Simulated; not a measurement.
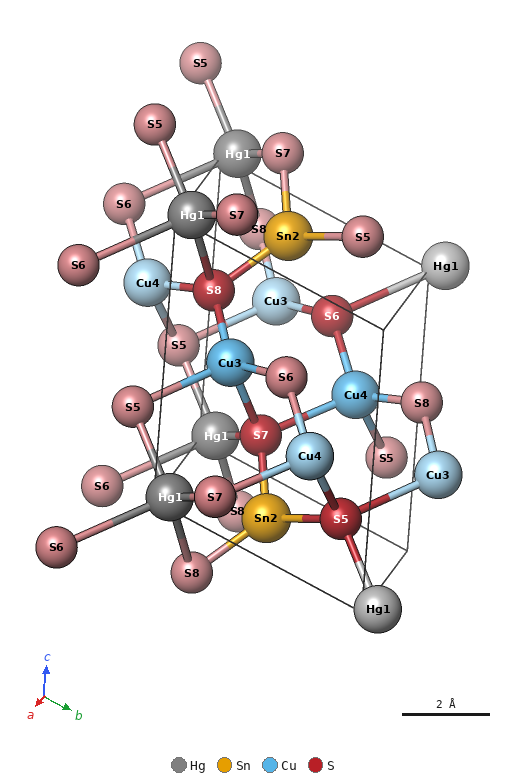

*The structure (ball-and-stick view of the cell of the calculation, set on other vectors, seen slightly off an axis; neighbours outside the cell are drawn fainter; atoms are numbered from 1 in the order of the input).*

## Run report: Cu$_{2}$SnHgS$_{4}$, density-of-states calculation

System: Cu$_{2}$SnHgS$_{4}$ (P1, 8 atoms in the cell).
Method: DFT with r2SCAN, PAW plane waves, Ueff = 4.17 eV on Cu d, spin-polarised.

The structure is a deliberately distorted cell. Figures and captions count atoms from 1; the log counts them from 0 in places.

### What the program printed
```
Hg: projections on atomic orbitals take those of the free atom [Kr 4d10 4f14] 5s2 5p6 5d10 6s2, of charge +0.00 (hamiltonian.pseudopotentials.projection_atoms); the dataset's partial waves leave at most 1.0e-4 of an orbital's norm unspanned inside its sphere
Sn: projections on atomic orbitals take those of the free atom [Kr] 4d10 5s2 5p2, of charge +0.00 (hamiltonian.pseudopotentials.projection_atoms); the dataset's partial waves leave at most 5.0e-6 of an orbital's norm unspanned inside its sphere
Cu: projections on atomic orbitals take those of the free atom [Ne] 3s2 3p6 3d10 4s1, of charge +0.00 (hamiltonian.pseudopotentials.projection_atoms); the dataset's partial waves leave at most 2.0e-6 of an orbital's norm unspanned inside its sphere
S: projections on atomic orbitals take those of the free atom [Ne] 3s2 3p4, of charge +0.00 (hamiltonian.pseudopotentials.projection_atoms); the dataset's partial waves leave at most 1.6e-7 of an orbital's norm unspanned inside its sphere
Engine: dft, x86_64-unknown-linux-gnu
Pseudopotentials: kind: paw
Pseudopotential: Hg, paw, valence charge 20, recommended cutoff 500 eV (meta_gga), Hg.paw
Pseudopotential: Sn, paw, valence charge 14, recommended cutoff 500 eV (meta_gga), Sn.paw
Pseudopotential: Cu, paw, valence charge 19, recommended cutoff 500 eV (meta_gga), Cu.paw
Pseudopotential: S, paw, valence charge 6, recommended cutoff 500 eV (meta_gga), S.paw
Functional definition: r2SCAN
  parameter k0 = 0.174
  parameter k1 = 0.065
  parameter a1 = 4.9479
  exchange = r2scan_x(k0 = k0, k1 = k1, a1 = a1)
  correlation = r2scan_c
Crystal: 8 atoms, lattice volume = 164.089 Å³
Basis set: ecut = 500 eV, 4153 PW (Γ), exchange–correlation on 160×180×200 points (64 copies of the dense FFT grid, shifted against one another)
Bands: 58, of which v1, the nominal top of the filled ones, is band 48 counted from 1 (47 counted from 0)
Symmetry: 1 space group operations
Space group: P1 (ITA 1), of the structure as read, at distance tolerance 5.5e-5 Å
k-points: 32 of 64 (time reversal used)
Non-local potential: Hg, projectors of the file, l = 0: 3, l = 1: 2, l = 2: 2, l = 3: 1
Non-local potential: Sn, projectors of the file, l = 0: 2, l = 1: 2, l = 2: 2, l = 3: 2
Non-local potential: Cu, projectors of the file, l = 0: 3, l = 1: 2, l = 2: 3, l = 3: 1
Non-local potential: S, projectors of the file, l = 0: 2, l = 1: 2, l = 2: 2
PAW form: soft (Blöchl's): semilocal exchange-correlation on the pseudo side does not see the compensation charge
PAW frozen core: Hg, regenerated for the run's functional (the file was generated under x = pbe(κ = 0.804, μ = 0.2195149727645171), c = pbe(β = 0.06672455060314922))
PAW frozen core: Sn, regenerated for the run's functional (the file was generated under x = pbe(κ = 0.804, μ = 0.2195149727645171), c = pbe(β = 0.06672455060314922))
PAW frozen core: Cu, regenerated for the run's functional (the file was generated under x = pbe(κ = 0.804, μ = 0.2195149727645171), c = pbe(β = 0.06672455060314922))
PAW frozen core: S, regenerated for the run's functional (the file was generated under x = pbe(κ = 0.804, μ = 0.2195149727645171), c = pbe(β = 0.06672455060314922))
PAW one-centre angular grid: Hg, 590 points (default); XC on 160 Gauss nodes
PAW one-centre angular grid: Sn, 590 points (default); XC on 249 of its mesh's 2787 points in the sphere
PAW one-centre angular grid: Cu, 590 points (default); XC on 160 Gauss nodes
PAW one-centre angular grid: S, 302 points (default); XC on 160 Gauss nodes
Initial density: read from a saved state, or passed on in memory by an earlier SCF of this step, an earlier step, the calling program or the single point that the run made first
Initial wavefunctions: pseudopotential atomic-orbital guess
Functional: x = r2scan, c = r2scan; τ floored in thin density (d = 2e-4 eV/Å³)
iter 1 solved again at ethr=2.07e-6 eV; its pass at ethr=3.10e-3 eV (dr2=1.99e-3 eV) is discarded
SCF iter   1: F=-36751.971679 eV  HF=-36751.921842 eV  |F-HF|=4.98e-2  |Δ(HF+E_count)|=         —  Δρ=1.79e-3 (↑1.79e-3 ↓1.79e-3)  dr2=1.57e-3  dr2_τ=3.07e-4  dr2_m=0.00e0  M=0.000 μB ∫|m|=0.000 μB  β_m=0.30  ethr=2.07e-6  ⟨swp⟩=2.8  Hψ=12556  notcnv=0
preconditioner: auto → Resta (q_TF=auto, 2.495 Å⁻¹)  ε∞=5.0  [insulator: Δε(μ)=0.806 eV  Ē_g=12.303 eV  σ=0.100 eV  W_gap=0.96  n_scr=36 (ndim 8)  ℏωp=24.6 eV  f_vac=0.053  D(μ)=0.05/eV (n_scr^D=0)  ε∞_Penn≈5.0]
spin=Collinear: Resta preconditioning applied to the charge; magnetization (m = ρ↑ − ρ↓) channel mixes plain (no charge-response kernel on spin).
SCF iter   2: F=-36751.972991 eV  HF=-36751.964510 eV  |F-HF|=8.48e-3  |Δ(HF+E_count)|=   4.27e-2  Δρ=1.29e-3 (↑1.29e-3 ↓1.29e-3)  dr2=7.95e-4  dr2_τ=2.58e-4  dr2_m=0.00e0  M=0.000 μB ∫|m|=0.000 μB  β_m=0.64  ethr=1.63e-6  ⟨swp⟩=2.0  Hψ=3808  notcnv=0
SCF iter   3: F=-36751.972782 eV  HF=-36751.973443 eV  |F-HF|=6.61e-4  |Δ(HF+E_count)|=   8.93e-3  Δρ=3.83e-4 (↑3.83e-4 ↓3.83e-4)  dr2=5.75e-4  dr2_τ=4.75e-6  dr2_m=0.00e0  M=0.000 μB ∫|m|=0.000 μB  β_m=0.47  ethr=8.28e-7  ⟨swp⟩=2.0  Hψ=3497  notcnv=0
SCF iter   4: F=-36751.973424 eV  HF=-36751.973409 eV  |F-HF|=1.46e-5  |Δ(HF+E_count)|=   3.41e-5  Δρ=7.28e-5 (↑7.28e-5 ↓7.28e-5)  dr2=2.26e-5  dr2_τ=7.35e-7  dr2_m=0.00e0  M=0.000 μB ∫|m|=0.000 μB  β_m=0.50  ethr=5.99e-7  ⟨swp⟩=2.0  Hψ=3328  notcnv=0
SCF iter   5: F=-36751.973468 eV  HF=-36751.973467 eV  |F-HF|=1.66e-6  |Δ(HF+E_count)|=   5.76e-5  Δρ=3.18e-5 (↑3.18e-5 ↓3.18e-5)  dr2=5.21e-6  dr2_τ=4.33e-8  dr2_m=0.00e0  M=0.000 μB ∫|m|=0.000 μB  β_m=0.75  ethr=2.35e-8  ⟨swp⟩=2.0  Hψ=2462  notcnv=0
SCF iter   6: F=-36751.973463 eV  HF=-36751.973471 eV  |F-HF|=7.83e-6  |Δ(HF+E_count)|=   4.21e-6  Δρ=3.97e-5 (↑3.97e-5 ↓3.97e-5)  dr2=6.73e-6  dr2_τ=1.67e-8  dr2_m=0.00e0  M=0.000 μB ∫|m|=0.000 μB  β_m=0.55  ethr=5.43e-9  ⟨swp⟩=2.0  Hψ=3360  notcnv=0
SCF iter   7: F=-36751.973470 eV  HF=-36751.973470 eV  |F-HF|=9.76e-8  |Δ(HF+E_count)|=   1.17e-6  Δρ=8.11e-6 (↑8.11e-6 ↓8.11e-6)  dr2=3.14e-7  dr2_τ=5.13e-9  dr2_m=0.00e0  M=0.000 μB ∫|m|=0.000 μB  β_m=0.66  ethr=5.43e-9  ⟨swp⟩=2.0  Hψ=3360  notcnv=0
SCF iter   8: F=-36751.973470 eV  HF=-36751.973470 eV  |F-HF|=5.99e-8  |Δ(HF+E_count)|=   2.18e-7  Δρ=5.33e-6 (↑5.33e-6 ↓5.33e-6)  dr2=1.37e-7  dr2_τ=8.73e-10  dr2_m=0.00e0  M=0.000 μB ∫|m|=0.000 μB  β_m=0.83  ethr=1.04e-10  ⟨swp⟩=9.6  Hψ=11465  notcnv=0
SCF iter   9: F=-36751.973470 eV  HF=-36751.973470 eV  |F-HF|=4.09e-9  |Δ(HF+E_count)|=   1.05e-8  Δρ=1.35e-6 (↑1.35e-6 ↓1.35e-6)  dr2=7.91e-9  dr2_τ=3.20e-10  dr2_m=0.00e0  M=0.000 μB ∫|m|=0.000 μB  ethr=1.04e-10  ⟨swp⟩=8.8  Hψ=11464  notcnv=0
SCF 1 converged in 9 iterations: F = -36751.973470 eV  dr2 = 7.91e-9
  greatest PAW one-centre occupation: 1.001 electrons in one spin orbital (limit 2), on the Hg atom at site 0 (counted from 0), in its partial waves of l = 0
SCF converged after 9 iterations
Magnetization: 0.0000 μB (48.0000 up, 48.0000 down)
Absolute magnetization: 0.0000 μB (∫|ρ↑−ρ↓|)
Spin contamination: 0.0000 ħ² per cell (⟨S²⟩ above its minimum at these occupations)
Per-site moments (μB) at R_I (Å): [(0.0, 0.9092502280031641), (0.0, 0.8816516590616826), (0.0, 0.8784288182829081), (0.0, 0.7961775025659318), (0.0, 0.9799786713527607), (0.0, 0.918725074302863), (0.0, 0.8816516590616826), (0.0, 0.7961775025659318)]
Free energy (F): -36751.973470 eV
Harris-Foulkes:  -36751.973470 eV  (|F-HF|=4.09e-9)
Internal energy: -36751.970398 eV  (E = F + TS)
E sigma→0 (E₀):  -36751.971934 eV
Entropy (-TS):   -0.003072 eV (-0.384 meV/atom)
Fermi energy:    9.291314 eV
--- Per-component energies (eV) ---
  E_band       = -1665.637953
  E_kinetic    = 1828.784346
  E_local      = -16282.368247  (includes V_loc(G=0)·N_el)
  E_nonlocal   = 963.715654
  E_hartree    = 7320.532807
  E_xc         = -1117.358396
  E_vxc        = -1021.506078  (∫ρ·V_xc dr)
  E_hubbard    = -0.006852  (on-site DFT+U / exact-exchange correction)
  E_vhub       = -0.013704  (the Hubbard potential's part of the band-sum identity)
  E_paw        = -19942.818481  (= ΣΔE_a)
  E_vpaw       = -1857.259981  (= ΣTr[D̂ρ^β])
  E_aug_tail   = 0.000690  (compensation charges beyond the density's cutoff)
  E_vtau       = 61.932173  (kinetic-family band-sum trace: ∫τ·v_τ [+ j·A + Jᵃ·Aᵃ] dr)
  E_ewald      = -9521.997028
  E_core_change = -0.454891  (= ΣΔE_core)
  E_smearing   = -0.003072  (= −TS)
  E_closure    = -0.000000  (closes the sum)
  Σ components = -36751.973470   (vs F -36751.973470, Δ=0.00e0)
DFT+U double counting: amf (around mean field; hamiltonian.hubbard.double_counting)
--- Forces (eV/Å), atoms counted from 1 ---
  atom   1  Hg    -1.81227060    -1.68715768     2.43633598
  atom   2  Sn     5.59011421     0.09862731     0.87736696
  atom   3  Cu     0.38101077     0.77496943     0.36348635
  atom   4  Cu    -2.67865206    -1.87994152     1.73527709
  atom   5  S     -0.16729139    -0.26772707    -0.86655781
  atom   6  S     -0.52689230     0.13544777    -1.14327479
  atom   7  S     -0.75131433    -1.00677629    -4.90736420
  atom   8  S     -0.03467355     3.83257718     1.50471003
  max |Σ_I F_I| component: 3.08e-5 eV/Å
--- Stress (GPa, compression-positive) ---
       10.465234       9.507437      -4.037566
        9.507438      12.671083       3.768498
       -4.037566       3.768499      11.980979
  P = ⅓ Tr σ = 11.7058 GPa (117.058 kbar)
--- Band table (eV; the first three rows and the last of 64) ---
  k-point 0 ↑: bands = ["-108.9078", "-106.9537", "-106.5332", "-63.0192", "-62.7064", "-62.6956", "-62.4872", "-62.3713", "-62.2968", "-56.8855", "-56.7234", "-56.6974", "-14.5779", "-14.5272", "-14.3081", "-14.2798", "-14.2286", "-7.0956", "-5.8882", "-4.8991", "-3.6716", "-0.5098", "0.5232", "0.7265", "0.8905", "1.2362", "1.5999", "2.4762", "2.8861", "3.4066", "4.2098", "4.2553", "4.7723", "4.8894", "5.2499", "5.7188", "5.9253", "6.2106", "6.5849", "6.7316", "6.8197", "6.9827", "7.0857", "7.4028", "7.5501", "8.3053", "8.5620", "8.8127", "9.6217", "11.1310", "11.7904", "12.4542", "13.1389", "13.6658", "13.9670", "14.6389", "14.9498", "15.5231"]
  k-point 1 ↑: bands = ["-108.9078", "-106.9537", "-106.5332", "-63.0192", "-62.7064", "-62.6956", "-62.4872", "-62.3713", "-62.2968", "-56.8855", "-56.7234", "-56.6974", "-14.5779", "-14.5269", "-14.3080", "-14.2798", "-14.2287", "-6.9369", "-6.0683", "-4.9538", "-3.7205", "-0.4800", "0.5510", "0.7667", "0.9128", "1.2107", "1.6839", "2.3276", "2.8575", "3.6119", "4.2882", "4.4942", "4.6745", "4.9622", "5.2237", "5.7963", "6.0569", "6.4428", "6.6029", "6.7855", "6.8411", "7.0489", "7.1253", "7.2365", "7.5817", "7.9914", "8.2125", "8.4961", "10.0852", "11.0400", "11.3329", "12.1930", "12.5863", "13.1828", "13.7318", "14.2601", "15.4582", "15.5980"]
  k-point 2 ↑: bands = ["-108.9078", "-106.9537", "-106.5332", "-63.0192", "-62.7064", "-62.6956", "-62.4872", "-62.3713", "-62.2968", "-56.8855", "-56.7234", "-56.6974", "-14.5778", "-14.5269", "-14.3080", "-14.2797", "-14.2287", "-6.8394", "-6.1885", "-4.9448", "-3.7555", "-0.4667", "0.5600", "0.7680", "0.8756", "1.1955", "1.6960", "2.3461", "2.9321", "3.6187", "4.2960", "4.5627", "4.7390", "5.0141", "5.3338", "5.7744", "6.0870", "6.4226", "6.6727", "6.7418", "6.8904", "6.9732", "7.1631", "7.2639", "7.5726", "7.8200", "8.1174", "8.3561", "10.0164", "11.0993", "11.4131", "11.8966", "12.7253", "13.2866", "13.4832", "13.8303", "15.3997", "15.8670"]
  k-point 31 ↓: bands = ["-108.9078", "-106.9537", "-106.5332", "-63.0192", "-62.7064", "-62.6956", "-62.4872", "-62.3713", "-62.2968", "-56.8856", "-56.7234", "-56.6974", "-14.5788", "-14.5272", "-14.3087", "-14.2791", "-14.2280", "-6.7976", "-6.0662", "-4.9841", "-3.8116", "-0.5050", "0.5800", "0.7243", "0.9094", "1.2158", "1.3103", "2.2454", "2.4759", "3.4797", "4.2634", "4.4568", "4.8327", "5.0316", "5.4784", "5.7227", "5.9345", "6.3043", "6.6639", "6.8067", "6.9024", "7.0004", "7.3701", "7.6772", "7.9252", "8.0675", "8.2758", "8.5102", "10.5491", "11.0411", "12.0644", "12.4729", "13.3082", "14.0118", "14.2791", "14.6491", "15.0332", "15.4322"]
Occupation matrices written to [file]
--- Löwdin populations: 8 sites ---
  site symbol       q [e]    m [muB]
     0     Hg     18.8534     0.0000
     1     Sn     13.1503     0.0000
     2     Cu     18.4049     0.0000
     3     Cu     18.3702     0.0000
     4      S      6.6485     0.0000
     5      S      6.8172     0.0000
     6      S      6.5336     0.0000
     7      S      6.4713     0.0000
  spilling = 0.007817 (of n_electrons = 96.000000)
```

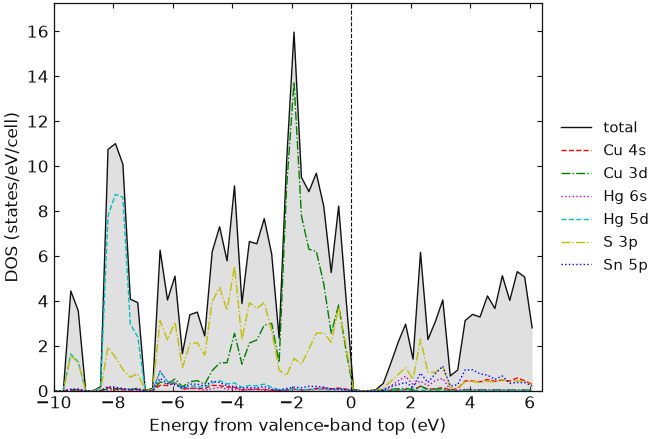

*Density of states (projected on Löwdin-orthogonalised atomic shells), with energies from the valence-band top.*

There is a gap of 0.81 eV on the k-point mesh.

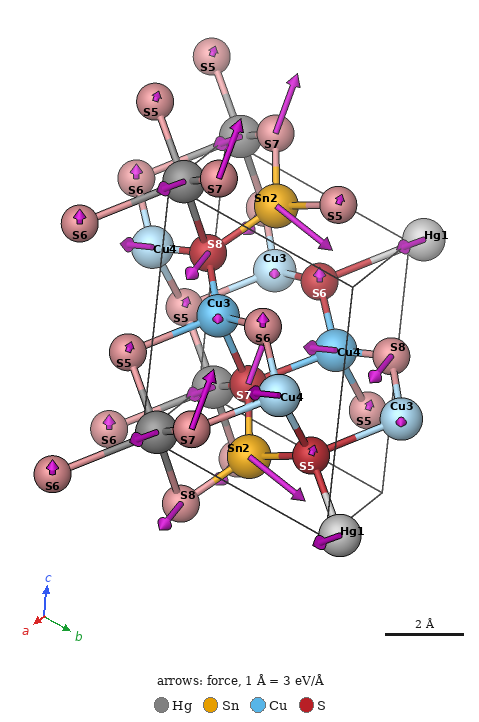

*Forces on the atoms as pink arrows (ball-and-stick view of the cell of the calculation, set on other vectors, seen slightly off an axis; neighbours outside the cell are drawn fainter; atoms are numbered from 1 in the order of the input).*

The largest act on Sn2 (5.66 eV/Å); S7 (5.07 eV/Å); S8 (4.12 eV/Å); Cu4 (3.70 eV/Å), among others. The geometry is not a stationary point of this energy.

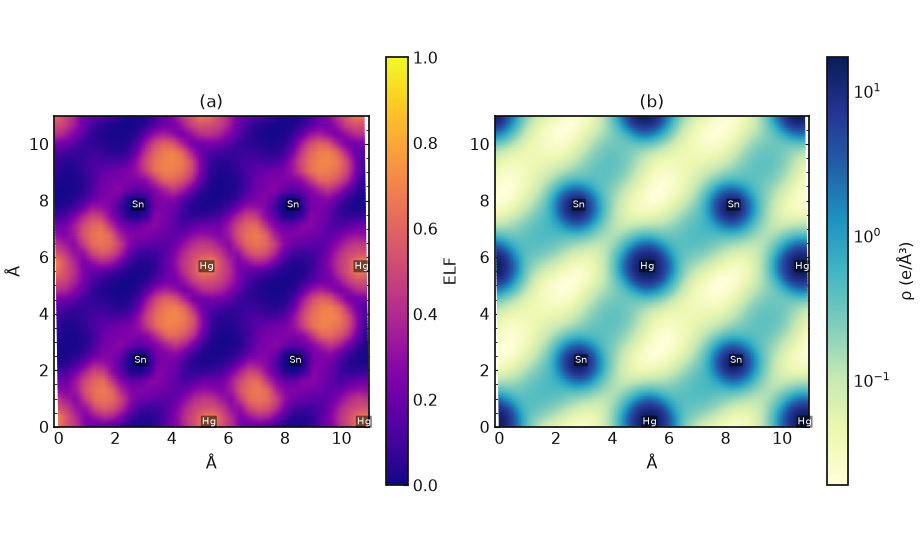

*(a) electron localisation function; (b) valence pseudo-density on the plane of lattice vectors 1 and 2 of the input at fractional height 0.043 along vector 3, 2 × 2 cells, interpolated from points about 0.3 Å apart.*

The plane passes within 0.2 Å of Hg and Sn sites. The density in this plane falls to 0.019 e/Å³ at its lowest. The fields are smooth PAW fields, not the true ones close to the nuclei.

This output came from the following input.

### The input
```yaml
crystal:
  lattice:
    - [-0.041694, 5.481046, -0.033501]
    - [5.497013, -0.041694, -0.007098]
    - [2.734567, 2.752277, -5.466963]
  atoms:
    - { symbol: Hg, position: [0.969406, 0.032625, 0.043332] }
    - { symbol: Sn, position: [0.53352, 0.428351, 0.012597] }
    - { symbol: Cu, position: [0.2222, 0.72137, 0.538252] }
    - { symbol: Cu, position: [0.785255, 0.236896, 0.527711] }
    - { symbol: S, position: [0.638483, 0.603007, 0.245925] }
    - { symbol: S, position: [0.421622, 0.8959, 0.695278] }
    - { symbol: S, position: [0.165969, 0.116035, 0.243879] }
    - { symbol: S, position: [0.85835, 0.42503, 0.692282] }
kpoints:
  mp_grid: { grid: [4, 4, 4], shift: [0.0, 0.5, 0.5] }
magnetization:
  spin_polarized: true
scf:
  occupations: { method: fermi_dirac }
  lower_state_search: "off"
  max_iter: 200
hamiltonian:
  pseudopotentials: { kind: paw }
  xc: r2scan
  hubbard:
    projectors: all-electron-ortho-atomic
    sites: [{ species: Cu, l: d, u_eff: 4.17 }]
    double_counting: amf
basis:
  ecutwfc: 500
  fft_grid_basis: typed
output:
  forces: true
  stress: true
  eigenvalues: true
  populations: true
  elf: true
  write_potential: true
  volumetric_format: npy
  dos:
    e_range: [-12, 8]
    de: 0.05
    projected: { site_lists: { Cu: [Cu], Hg: [Hg], S: [S], Sn: [Sn] } }
checkpoint:
  read: saved_state
```

### Results in brief

```json
{"quantity": "outcome", "value": "converged"}
{"quantity": "space group (tolerance 0.01 Å)", "value": "P1 (1)"}
{"quantity": "electrons treated", "value": "96"}
{"quantity": "free energy", "value": "−36751.9735 eV"}
{"quantity": "Fermi energy", "value": "9.291 eV"}
{"quantity": "net moment of the cell", "value": "0.00 μB"}
{"quantity": "integrated absolute moment", "value": "0.00 μB"}
{"quantity": "pressure", "value": "11.71 GPa"}
{"quantity": "electronic character", "value": "gap of 0.81 eV"}
{"quantity": "largest force (length of the vector)", "value": "5.659 eV/Å"}
{"quantity": "hardware", "value": "1 thread of an x86-64 CPU, shared host"}
{"quantity": "wall time", "value": "68 s"}
{"quantity": "peak memory", "value": "1.4 GiB"}
```

The program warns: spin is on but no starting moments are given. Spin–orbit coupling is left out, which matters for Hg. The cell is under a pressure of 11.7 GPa at this level, so it is not at its volume of zero pressure.
